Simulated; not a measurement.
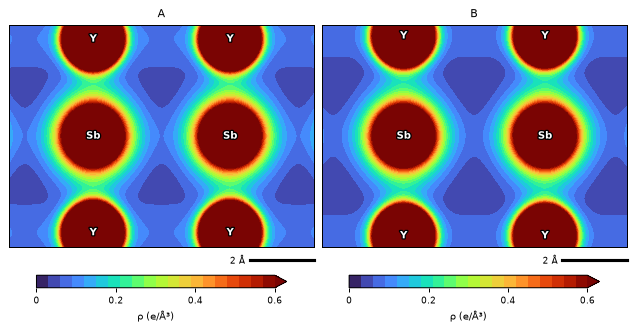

YSb. The valence pseudo-density of two cells that differ in size, on the (011̄) plane of each (indices in the axes of the calculation cell), at one length scale and on one colour scale; one has 27.2 and the other 29.9 Å³ an atom.

All numbers below come from DFT PBE, scalar-relativistic, plane waves, PAW.

Core electrons are frozen (PAW), and the valence fields are smoothed inside the atomic spheres.

Which is the denser cell? Describe the effect of the change.

Panel A is the smaller cell, by 9 % in volume. From the larger cell to the smaller, Y–Sb goes from 3.10 to 3.01 Å, and the density at its midpoint from 0.22 to 0.25 e/Å³; the pressure goes from 0.0 to 7 GPa.

Time and hardware: of two timed runs behind this (inputs of 2 atoms), the shorter took 4.6 s of wall time and the longer 16 s, on one thread of Arm Neoverse V1. The hosts were shared, and the program was a development build.
